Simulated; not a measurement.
## Run report: SnO2, geometry relaxation (part 1 of 3)

SnO2 (Im-3m, 18 atoms in the cell), computed with DFT PBE, scalar-relativistic, plane waves, PAW, no spin polarisation.

The structure was made by a generator, so it may or may not be a known phase. Figures and captions count atoms from 1; the log counts them from 0 in places.

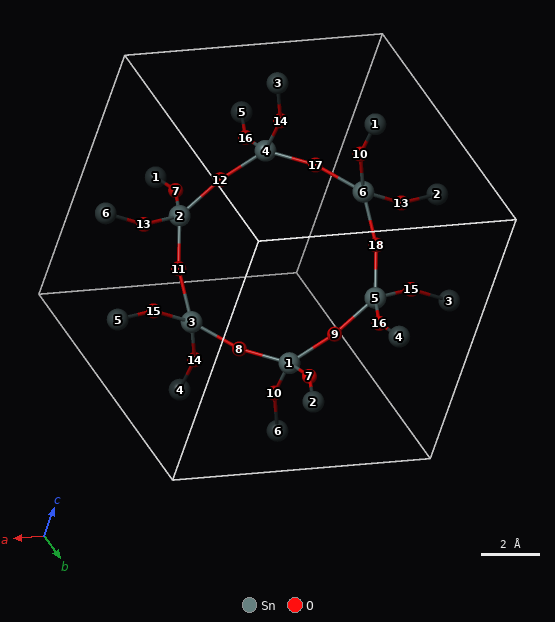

The structure as given in the input (ball-and-stick view of the cell of the calculation, seen at an oblique angle; neighbours outside the cell are drawn fainter; atoms are numbered from 1 in the order of the input).

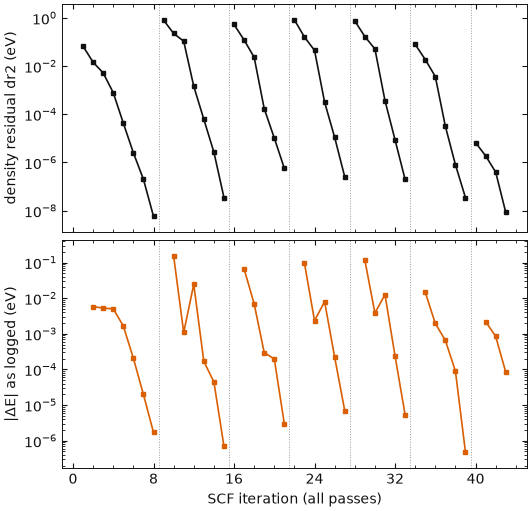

Convergence of the self-consistent field: density residual dr2 and size of the energy change against the SCF iteration. The dotted lines part the SCF passes of the relaxation: geometry steps, rejected trials and re-solves on a re-selected basis. The 7 passes take 4 to 8 iterations each, 43 in all.

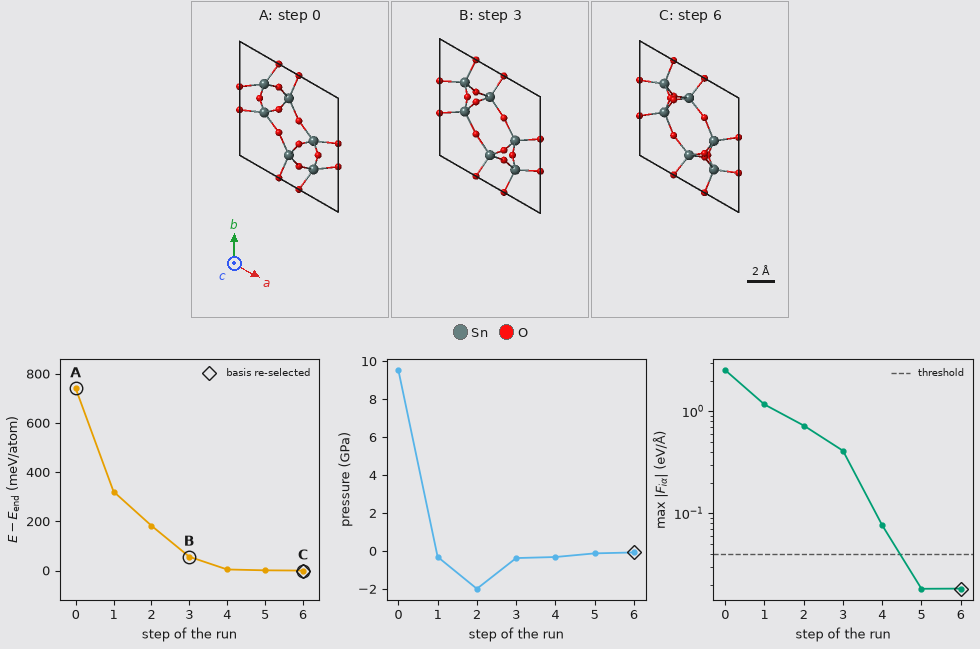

Frames of the relaxation (ball-and-stick view of the cell of the calculation, along the c axis) above the curves, on which the letters mark them (the first geometry is step 0 here and step 1 in the log).

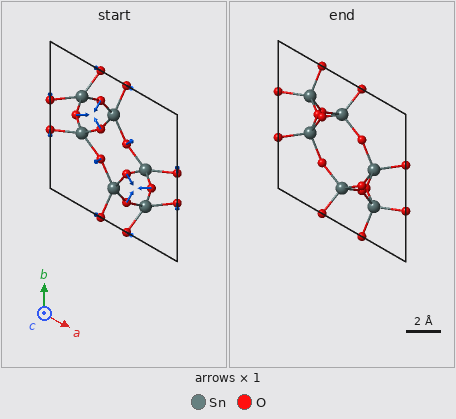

Before (left) and after (right) the relaxation, at one scale (ball-and-stick view of the cell of the calculation, along the c axis). The blue arrows give the displacements (without the part carried along by the change of the cell), at true length. Over 5 geometry steps the energy falls by 740 meV per atom. The largest force component goes from 2.5 to 0.018 eV/Å. Pressure: 9.54 GPa at the start and −0.07 GPa at the end. The largest moves relative to the cell, 0.82 Å, are those of 12 atoms (O7, O8, O9, O10 and others). Sn stays in place. The volume changes by +1.4 %, with a = b = c 9.210 → 9.254 Å (+0.5 %). Among the contacts that change: Sn1–O10 1.912 → 1.945 Å. Among the angles that change: O9–Sn5–O16 68.9° → 117.6°, O9–Sn5–O15 132.8° → 105.6°, Sn4–O16–Sn5 158.9° → 152.4°. The space group stays Im-3m (No. 229). A last SCF at the same geometry on a re-selected plane-wave basis shifts the energy by −1.0 meV per atom. (Atoms are counted from 1 in the order of the input.)

The input that produced these results follows, with the program's output.

Input file
```yaml
crystal:
  lattice:
    - [-5.31766369, 5.31766369, 5.31766369]
    - [5.31766369, -5.31766369, 5.31766369]
    - [5.31766369, 5.31766369, -5.31766369]
  atoms:
    - { symbol: Sn, position: [0.5, 0.75, 0.25] }
    - { symbol: Sn, position: [0.75, 0.25, 0.5] }
    - { symbol: Sn, position: [0.75, 0.5, 0.25] }
    - { symbol: Sn, position: [0.5, 0.25, 0.75] }
    - { symbol: Sn, position: [0.25, 0.75, 0.5] }
    - { symbol: Sn, position: [0.25, 0.5, 0.75] }
    - { symbol: O, position: [0.60172969, 0.0, 0.39827031] }
    - { symbol: O, position: [0.60172969, 0.60172969, 0.20345938] }
    - { symbol: O, position: [0.39827031, 0.79654062, 0.39827031] }
    - { symbol: O, position: [0.39827031, 0.60172969, 0.0] }
    - { symbol: O, position: [0.79654062, 0.39827031, 0.39827031] }
    - { symbol: O, position: [0.60172969, 0.20345938, 0.60172969] }
    - { symbol: O, position: [0.0, 0.39827031, 0.60172969] }
    - { symbol: O, position: [0.60172969, 0.39827031, 0.0] }
    - { symbol: O, position: [0.0, 0.60172969, 0.39827031] }
    - { symbol: O, position: [0.39827031, 0.0, 0.60172969] }
    - { symbol: O, position: [0.39827031, 0.39827031, 0.79654062] }
    - { symbol: O, position: [0.20345938, 0.60172969, 0.60172969] }
basis:
  ecutwfc: 420
kpoints:
  mp_grid: { grid: [2, 2, 2] }
hamiltonian:
  xc: pbe
scf:
  occupations: { method: gaussian, width: 0.1 }
  lower_state_search: "off"
output:
  forces: true
  stress: true
  eigenvalues: true
relax:
  adjacent_minimum: "off"
  f_tol: 0.04
  max_steps: 70
  cell: { stress_tol: 0.4 }
```

Launch command:
```bash
dft run input.yaml --threads 1 --pin off --max-ram 2560MiB --backend cpu --events-out ev --progress --plain --runs-dir out
```

What the program printed
```
Engine: dft, aarch64-unknown-linux-gnu
Pseudopotentials: kind: paw
Pseudopotential: Sn, paw, valence charge 14, recommended cutoff 420 eV (normal), Sn.paw
Pseudopotential: O, paw, valence charge 6, recommended cutoff 420 eV (normal), O.paw
Functional definition: PBE
  parameter kappa = 0.804
  parameter beta = 0.06672455060314922
  exchange = pbe_x(kappa = kappa, mu = beta*pi^2/3)
  correlation = pbe_c(beta = beta)
Crystal: 18 atoms, lattice volume = 601.482 Å³
Basis set: ecut = 420 eV, 11849 PW (Γ), exchange–correlation on 128×128×128 points (8 copies of the dense FFT grid, shifted against one another)
Bands: 96, of which v1, the nominal top of the filled ones, is band 78 counted from 1 (77 counted from 0)
Symmetry: 48 space group operations
Space group: Im-3m (ITA 229), of the structure as read, at distance tolerance 8.4e-5 Å
k-points: 3 of 8
Non-local potential: Sn, projectors of the file, l = 0: 2, l = 1: 2, l = 2: 2, l = 3: 2
Non-local potential: O, projectors of the file, l = 0: 2, l = 1: 2, l = 2: 1
PAW form: soft (Blöchl's): semilocal exchange-correlation on the pseudo side does not see the compensation charge
PAW one-centre angular grid: Sn, 590 points (default); XC on 64 Gauss nodes
PAW one-centre angular grid: O, 110 points (default); XC on 64 Gauss nodes
Initial density: superposition of atomic densities (neutral atoms: chi_scale 0, normalization atom), corrected by the library's trained network
Initial wavefunctions: pseudopotential atomic-orbital guess
Functional: x = pbe(κ = 0.804, μ = 0.2195149727645171), c = pbe(β = 0.06672455060314922)
SCF iter   1: F=—  HF=-42933.434440 eV  |F-HF|=—  |Δ(HF+E_count)|=         —  Δρ=3.52e-3  dr2=6.65e-2  ethr=1.77e-3  ⟨swp⟩=6.3  Hψ=1254  notcnv=0
preconditioner: auto → Resta (q_TF=auto, 2.179 Å⁻¹)  ε∞=2.3  [insulator: Δε(μ)=0.797 eV  Ē_g=16.834 eV  σ=0.100 eV  W_gap=1.00  n_scr=86 (ndim 8)  ℏωp=18.9 eV  f_vac=0.536  D(μ)=0.00/eV (n_scr^D=0)  ε∞_Penn≈2.3]
SCF iter   2: F=—  HF=-42933.440237 eV  |F-HF|=—  |Δ(HF+E_count)|=   5.80e-3  Δρ=1.67e-3  dr2=1.44e-2  ethr=4.27e-5  ⟨swp⟩=2.0  Hψ=438  notcnv=0  defer=7
SCF iter   3: F=—  HF=-42933.445490 eV  |F-HF|=—  |Δ(HF+E_count)|=   5.25e-3  Δρ=6.58e-4  dr2=5.19e-3  ethr=9.21e-6  ⟨swp⟩=2.0  Hψ=357  notcnv=0  defer=7
SCF iter   4: F=—  HF=-42933.450516 eV  |F-HF|=—  |Δ(HF+E_count)|=   5.03e-3  Δρ=1.96e-4  dr2=7.87e-4  ethr=3.33e-6  ⟨swp⟩=2.0  Hψ=351  notcnv=0  defer=7
SCF iter   5: F=—  HF=-42933.452178 eV  |F-HF|=—  |Δ(HF+E_count)|=   1.66e-3  Δρ=7.31e-5  dr2=4.30e-5  ethr=5.05e-7  ⟨swp⟩=2.0  Hψ=357  notcnv=0  defer=7
SCF iter   6: F=—  HF=-42933.451971 eV  |F-HF|=—  |Δ(HF+E_count)|=   2.06e-4  Δρ=1.71e-5  dr2=2.52e-6  ethr=2.76e-8  ⟨swp⟩=2.0  Hψ=448  notcnv=0  defer=7
SCF iter   7: F=—  HF=-42933.451991 eV  |F-HF|=—  |Δ(HF+E_count)|=   1.98e-5  Δρ=4.27e-6  dr2=2.00e-7  ethr=1.61e-9  ⟨swp⟩=2.0  Hψ=338  notcnv=0  defer=7
SCF iter   8: F=-42933.451993 eV  HF=-42933.451993 eV  |F-HF|=1.52e-7  |Δ(HF+E_count)|=   1.70e-6  Δρ=6.66e-7  dr2=5.85e-9  ethr=6.41e-11  ⟨swp⟩=12.3  Hψ=1335  notcnv=0
SCF 1 converged in 8 iterations: F = -42933.451993 eV  dr2 = 5.85e-9
  greatest PAW one-centre occupation: 0.994 electrons in one spin orbital (limit 2), on the Sn atom at site 3 (counted from 0), in its partial waves of l = 2
relax step   1: F+E_penalty+E_count = -42933.45199316 eV  Δ(F+E_penalty+E_count) = +0.000e0 eV  max|allowed force component| = 2.528e0 eV/Å  Δτ_max = 0.0000 Å  P = +9.535 GPa  Ω = 601.482 Å³  (8 SCF iters, dr2 threshold 1.00e-7 eV, accepted)
Crystal: 18 atoms, lattice volume = 669.854 Å³
Basis set: ecut = 420 eV, 13067 PW (Γ), exchange–correlation on 128×128×128 points (8 copies of the dense FFT grid, shifted against one another)
Initial density: handed on by an earlier stage of this run
Initial wavefunctions: those handed on with the density
iter 1 solved again at ethr=5.26e-4 eV; its pass at ethr=3.10e-3 eV (dr2=8.21e-1 eV) is discarded
SCF iter   1: F=—  HF=-42941.182104 eV  |F-HF|=—  |Δ(HF+E_count)|=         —  Δρ=1.84e-2  dr2=8.08e-1  ethr=5.26e-4  ⟨swp⟩=2.7  Hψ=1442  notcnv=0
preconditioner: auto → Resta (q_TF=auto, 2.140 Å⁻¹)  ε∞=2.2  [insulator: Δε(μ)=0.698 eV  Ē_g=16.687 eV  σ=0.100 eV  W_gap=1.00  n_scr=134 (ndim 8)  ℏωp=17.9 eV  f_vac=0.561  D(μ)=0.00/eV (n_scr^D=0)  ε∞_Penn≈2.2  vacuum switching on, ρ_ref=2.0e-2 e/Å³]
SCF iter   2: F=—  HF=-42941.030080 eV  |F-HF|=—  |Δ(HF+E_count)|=   1.52e-1  Δρ=8.87e-3  dr2=2.26e-1  ethr=5.18e-4  ⟨swp⟩=3.0  Hψ=481  notcnv=0
SCF iter   3: F=—  HF=-42941.028994 eV  |F-HF|=—  |Δ(HF+E_count)|=   1.09e-3  Δρ=4.87e-3  dr2=1.08e-1  ethr=1.45e-4  ⟨swp⟩=3.0  Hψ=545  notcnv=0
SCF iter   4: F=—  HF=-42941.004457 eV  |F-HF|=—  |Δ(HF+E_count)|=   2.45e-2  Δρ=5.37e-4  dr2=1.45e-3  ethr=6.95e-5  ⟨swp⟩=2.0  Hψ=458  notcnv=0  defer=1
SCF iter   5: F=—  HF=-42941.004289 eV  |F-HF|=—  |Δ(HF+E_count)|=   1.68e-4  Δρ=1.01e-4  dr2=6.19e-5  ethr=9.32e-7  ⟨swp⟩=2.0  Hψ=507  notcnv=0  defer=2
SCF iter   6: F=—  HF=-42941.004334 eV  |F-HF|=—  |Δ(HF+E_count)|=   4.47e-5  Δρ=2.52e-5  dr2=2.68e-6  ethr=3.97e-8  ⟨swp⟩=2.0  Hψ=483  notcnv=0  defer=2
SCF iter   7: F=-42941.004333 eV  HF=-42941.004333 eV  |F-HF|=1.26e-8  |Δ(HF+E_count)|=   7.03e-7  Δρ=3.02e-6  dr2=3.52e-8  ethr=1.15e-9  ⟨swp⟩=14.0  Hψ=1439  notcnv=0
SCF 2 converged in 7 iterations: F = -42941.004333 eV  dr2 = 3.52e-8
  greatest PAW one-centre occupation: 0.994 electrons in one spin orbital (limit 2), on the Sn atom at site 2 (counted from 0), in its partial waves of l = 2
relax step   2: F+E_penalty+E_count = -42941.00433291 eV  Δ(F+E_penalty+E_count) = -7.552e0 eV  max|allowed force component| = 1.165e0 eV/Å  Δτ_max = 0.1951 Å  P = -0.307 GPa  Ω = 669.854 Å³  energy of the carried Pulay correction = -1.181e-1 eV  (7 SCF iters, dr2 threshold 1.80e-6 eV, accepted)
Crystal: 18 atoms, lattice volume = 676.384 Å³
Basis set: ecut = 420 eV, 13115 PW (Γ), exchange–correlation on 128×128×128 points (8 copies of the dense FFT grid, shifted against one another)
iter 1 solved again at ethr=3.40e-4 eV; its pass at ethr=3.10e-3 eV (dr2=5.30e-1 eV) is discarded
SCF iter   1: F=—  HF=-42943.574420 eV  |F-HF|=—  |Δ(HF+E_count)|=         —  Δρ=1.64e-2  dr2=5.32e-1  ethr=3.40e-4  ⟨swp⟩=3.3  Hψ=1322  notcnv=0
preconditioner: auto → Resta (q_TF=auto, 2.137 Å⁻¹)  ε∞=2.1  [insulator: Δε(μ)=0.747 eV  Ē_g=17.146 eV  σ=0.100 eV  W_gap=1.00  n_scr=134 (ndim 8)  ℏωp=17.8 eV  f_vac=0.547  D(μ)=0.00/eV (n_scr^D=0)  ε∞_Penn≈2.1  vacuum switching on, ρ_ref=2.1e-2 e/Å³]
SCF iter   2: F=—  HF=-42943.507947 eV  |F-HF|=—  |Δ(HF+E_count)|=   6.65e-2  Δρ=7.81e-3  dr2=1.21e-1  ethr=3.40e-4  ⟨swp⟩=2.3  Hψ=449  notcnv=0
SCF iter   3: F=—  HF=-42943.501011 eV  |F-HF|=—  |Δ(HF+E_count)|=   6.94e-3  Δρ=3.65e-3  dr2=2.33e-2  ethr=7.77e-5  ⟨swp⟩=2.0  Hψ=403  notcnv=0
SCF iter   4: F=—  HF=-42943.500713 eV  |F-HF|=—  |Δ(HF+E_count)|=   2.98e-4  Δρ=2.46e-4  dr2=1.72e-4  ethr=1.50e-5  ⟨swp⟩=2.0  Hψ=396  notcnv=0
SCF iter   5: F=—  HF=-42943.500516 eV  |F-HF|=—  |Δ(HF+E_count)|=   1.97e-4  Δρ=3.95e-5  dr2=1.04e-5  ethr=1.10e-7  ⟨swp⟩=2.0  Hψ=432  notcnv=0
SCF iter   6: F=-42943.500513 eV  HF=-42943.500513 eV  |F-HF|=9.45e-8  |Δ(HF+E_count)|=   2.98e-6  Δρ=1.09e-5  dr2=5.73e-7  ethr=1.15e-9  ⟨swp⟩=12.0  Hψ=1539  notcnv=0
SCF 3 converged in 6 iterations: F = -42943.500513 eV  dr2 = 5.73e-7
  greatest PAW one-centre occupation: 0.993 electrons in one spin orbital (limit 2), on the Sn atom at site 2 (counted from 0), in its partial waves of l = 2
relax step   3: F+E_penalty+E_count = -42943.50051278 eV  Δ(F+E_penalty+E_count) = -2.496e0 eV  max|allowed force component| = 7.249e-1 eV/Å  Δτ_max = 0.1558 Å  P = -1.990 GPa  Ω = 676.384 Å³  energy of the carried Pulay correction = -1.287e-1 eV  (6 SCF iters, dr2 threshold 1.80e-6 eV, accepted)
Crystal: 18 atoms, lattice volume = 642.844 Å³
Basis set: ecut = 420 eV, 12623 PW (Γ), exchange–correlation on 128×128×128 points (8 copies of the dense FFT grid, shifted against one another)
iter 1 solved again at ethr=5.33e-4 eV; its pass at ethr=3.10e-3 eV (dr2=8.32e-1 eV) is discarded
SCF iter   1: F=—  HF=-42945.874889 eV  |F-HF|=—  |Δ(HF+E_count)|=         —  Δρ=1.95e-2  dr2=8.26e-1  ethr=5.33e-4  ⟨swp⟩=4.0  Hψ=1366  notcnv=0
preconditioner: auto → Resta (q_TF=auto, 2.155 Å⁻¹)  ε∞=2.1  [insulator: Δε(μ)=1.481 eV  Ē_g=17.710 eV  σ=0.100 eV  W_gap=1.00  n_scr=86 (ndim 8)  ℏωp=18.3 eV  f_vac=0.525  D(μ)=0.00/eV (n_scr^D=0)  ε∞_Penn≈2.1  vacuum switching on, ρ_ref=2.3e-2 e/Å³]
SCF iter   2: F=—  HF=-42945.779583 eV  |F-HF|=—  |Δ(HF+E_count)|=   9.53e-2  Δρ=9.64e-3  dr2=1.60e-1  ethr=5.29e-4  ⟨swp⟩=2.0  Hψ=432  notcnv=0
SCF iter   3: F=—  HF=-42945.781905 eV  |F-HF|=—  |Δ(HF+E_count)|=   2.32e-3  Δρ=3.48e-3  dr2=4.48e-2  ethr=1.03e-4  ⟨swp⟩=2.7  Hψ=452  notcnv=0
SCF iter   4: F=—  HF=-42945.773906 eV  |F-HF|=—  |Δ(HF+E_count)|=   8.00e-3  Δρ=3.88e-4  dr2=3.19e-4  ethr=2.87e-5  ⟨swp⟩=2.0  Hψ=393  notcnv=0
SCF iter   5: F=—  HF=-42945.773685 eV  |F-HF|=—  |Δ(HF+E_count)|=   2.21e-4  Δρ=5.55e-5  dr2=1.10e-5  ethr=2.05e-7  ⟨swp⟩=2.7  Hψ=497  notcnv=0
SCF iter   6: F=-42945.773692 eV  HF=-42945.773692 eV  |F-HF|=1.18e-7  |Δ(HF+E_count)|=   6.99e-6  Δρ=1.04e-5  dr2=2.55e-7  ethr=1.15e-9  ⟨swp⟩=12.7  Hψ=1541  notcnv=0
SCF 4 converged in 6 iterations: F = -42945.773692 eV  dr2 = 2.55e-7
  greatest PAW one-centre occupation: 0.994 electrons in one spin orbital (limit 2), on the Sn atom at site 0 (counted from 0), in its partial waves of l = 2
relax step   4: F+E_penalty+E_count = -42945.77369240 eV  Δ(F+E_penalty+E_count) = -2.273e0 eV  max|allowed force component| = 4.104e-1 eV/Å  Δτ_max = 0.2000 Å  P = -0.370 GPa  Ω = 642.844 Å³  energy of the carried Pulay correction = -7.299e-2 eV  (6 SCF iters, dr2 threshold 1.80e-6 eV, accepted)
Crystal: 18 atoms, lattice volume = 620.442 Å³
Basis set: ecut = 420 eV, 12113 PW (Γ), exchange–correlation on 128×128×128 points (8 copies of the dense FFT grid, shifted against one another)
iter 1 solved again at ethr=4.76e-4 eV; its pass at ethr=3.10e-3 eV (dr2=7.43e-1 eV) is discarded
SCF iter   1: F=—  HF=-42946.836110 eV  |F-HF|=—  |Δ(HF+E_count)|=         —  Δρ=1.84e-2  dr2=7.45e-1  ethr=4.76e-4  ⟨swp⟩=3.7  Hψ=1394  notcnv=0
preconditioner: auto → Resta (q_TF=auto, 2.168 Å⁻¹)  ε∞=2.1  [insulator: Δε(μ)=1.702 eV  Ē_g=17.701 eV  σ=0.100 eV  W_gap=1.00  n_scr=86 (ndim 8)  ℏωp=18.6 eV  f_vac=0.514  D(μ)=0.00/eV (n_scr^D=0)  ε∞_Penn≈2.1  vacuum switching on, ρ_ref=2.3e-2 e/Å³]
SCF iter   2: F=—  HF=-42946.719835 eV  |F-HF|=—  |Δ(HF+E_count)|=   1.16e-1  Δρ=8.71e-3  dr2=1.68e-1  ethr=4.76e-4  ⟨swp⟩=2.3  Hψ=447  notcnv=0
SCF iter   3: F=—  HF=-42946.716015 eV  |F-HF|=—  |Δ(HF+E_count)|=   3.82e-3  Δρ=3.64e-3  dr2=5.13e-2  ethr=1.08e-4  ⟨swp⟩=2.3  Hψ=445  notcnv=0
SCF iter   4: F=—  HF=-42946.703393 eV  |F-HF|=—  |Δ(HF+E_count)|=   1.26e-2  Δρ=4.22e-4  dr2=3.70e-4  ethr=3.29e-5  ⟨swp⟩=2.0  Hψ=393  notcnv=0
SCF iter   5: F=—  HF=-42946.703631 eV  |F-HF|=—  |Δ(HF+E_count)|=   2.38e-4  Δρ=5.09e-5  dr2=8.69e-6  ethr=2.37e-7  ⟨swp⟩=2.0  Hψ=432  notcnv=0
SCF iter   6: F=-42946.703637 eV  HF=-42946.703637 eV  |F-HF|=2.87e-7  |Δ(HF+E_count)|=   5.36e-6  Δρ=9.28e-6  dr2=1.98e-7  ethr=1.15e-9  ⟨swp⟩=12.3  Hψ=1667  notcnv=0
SCF 5 converged in 6 iterations: F = -42946.703637 eV  dr2 = 1.98e-7
  greatest PAW one-centre occupation: 0.994 electrons in one spin orbital (limit 2), on the Sn atom at site 4 (counted from 0), in its partial waves of l = 2
relax step   5: F+E_penalty+E_count = -42946.70363695 eV  Δ(F+E_penalty+E_count) = -9.299e-1 eV  max|allowed force component| = 7.637e-2 eV/Å  Δτ_max = 0.2000 Å  P = -0.315 GPa  Ω = 620.442 Å³  energy of the carried Pulay correction = -3.407e-2 eV  (6 SCF iters, dr2 threshold 1.80e-6 eV, accepted)
Crystal: 18 atoms, lattice volume = 610.089 Å³
Basis set: ecut = 420 eV, 11993 PW (Γ), exchange–correlation on 128×128×128 points (8 copies of the dense FFT grid, shifted against one another)
iter 1 solved again at ethr=5.14e-5 eV; its pass at ethr=3.10e-3 eV (dr2=8.01e-2 eV) is discarded
SCF iter   1: F=—  HF=-42946.783415 eV  |F-HF|=—  |Δ(HF+E_count)|=         —  Δρ=5.97e-3  dr2=7.94e-2  ethr=5.14e-5  ⟨swp⟩=3.0  Hψ=1397  notcnv=0
preconditioner: auto → Resta (q_TF=auto, 2.174 Å⁻¹)  ε∞=2.1  [insulator: Δε(μ)=1.749 eV  Ē_g=17.616 eV  σ=0.100 eV  W_gap=1.00  n_scr=86 (ndim 8)  ℏωp=18.8 eV  f_vac=0.510  D(μ)=0.00/eV (n_scr^D=0)  ε∞_Penn≈2.1  vacuum switching on, ρ_ref=2.3e-2 e/Å³]
SCF iter   2: F=—  HF=-42946.768749 eV  |F-HF|=—  |Δ(HF+E_count)|=   1.47e-2  Δρ=2.73e-3  dr2=1.87e-2  ethr=5.09e-5  ⟨swp⟩=2.0  Hψ=391  notcnv=0
SCF iter   3: F=—  HF=-42946.766800 eV  |F-HF|=—  |Δ(HF+E_count)|=   1.95e-3  Δρ=1.22e-3  dr2=3.69e-3  ethr=1.20e-5  ⟨swp⟩=2.0  Hψ=388  notcnv=0
SCF iter   4: F=—  HF=-42946.766148 eV  |F-HF|=—  |Δ(HF+E_count)|=   6.52e-4  Δρ=1.11e-4  dr2=3.17e-5  ethr=2.37e-6  ⟨swp⟩=2.0  Hψ=396  notcnv=0
SCF iter   5: F=—  HF=-42946.766238 eV  |F-HF|=—  |Δ(HF+E_count)|=   8.98e-5  Δρ=1.46e-5  dr2=8.08e-7  ethr=2.03e-8  ⟨swp⟩=2.3  Hψ=530  notcnv=0
SCF iter   6: F=-42946.766239 eV  HF=-42946.766239 eV  |F-HF|=3.26e-8  |Δ(HF+E_count)|=   4.67e-7  Δρ=3.51e-6  dr2=3.45e-8  ethr=2.34e-10  ⟨swp⟩=11.3  Hψ=1564  notcnv=0
SCF 6 converged in 6 iterations: F = -42946.766239 eV  dr2 = 3.45e-8
  greatest PAW one-centre occupation: 0.994 electrons in one spin orbital (limit 2), on the Sn atom at site 5 (counted from 0), in its partial waves of l = 2
```

Time and hardware: the PBE cell relaxation behind this (18 atoms in its input) took 72 s (wall time) on one thread of Arm Neoverse V2, with a peak memory of 0.79 GiB. The host was shared with other jobs. The program was a development build.
